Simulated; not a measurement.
System: antifluorite-type K2S, space group Fm-3m (No. 225), 3 atoms in the primitive cell. The cell is scaled uniformly. Level of theory: PBE, built-in PAW set, no spin polarisation, no spin-orbit coupling, 10×10×10 k mesh, 420 eV cutoff.

At 34.63 Å³/atom the lowest conduction level lies 2.32 eV (Γ) above the valence top at X.

### How does this level move from 32.57 Å³/atom to 36.71 Å³/atom?

Γ falls by 0.30 eV. A straight line against ln V has a slope of −2.5 eV at Γ.

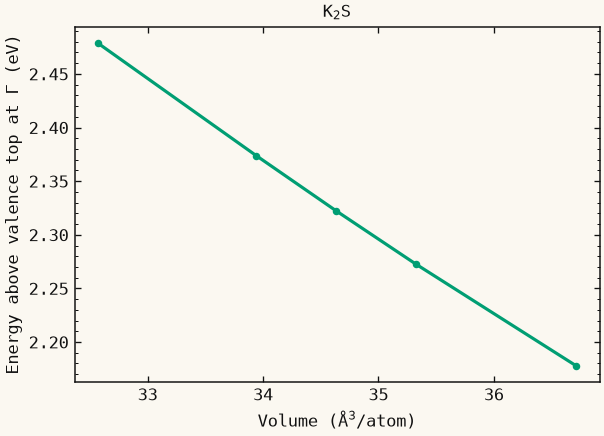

Lowest conduction level at Γ, counted from the valence-band top at X.

| volume | Γ (eV) | pressure (GPa) |
| --- | --- | --- |
| 32.57 Å³/atom | 2.48 | 1.3 |
| 33.94 Å³/atom | 2.37 | 0.4 |
| 34.63 Å³/atom | 2.32 | 0.0 |
| 35.33 Å³/atom | 2.27 | −0.3 |
| 36.71 Å³/atom | 2.18 | −0.9 |

LDA, GGA and most meta-GGA functionals understate gaps. The cell was relaxed by an earlier calculation.

Run times: 5 timed runs behind this (inputs of 3 atoms) took 12 to 24 s of wall time each (median 19 s), on one thread of Intel Xeon at 2.5 GHz (Skylake/Cascade Lake), where recorded. Some hosts were shared with other jobs. The program was a development build.
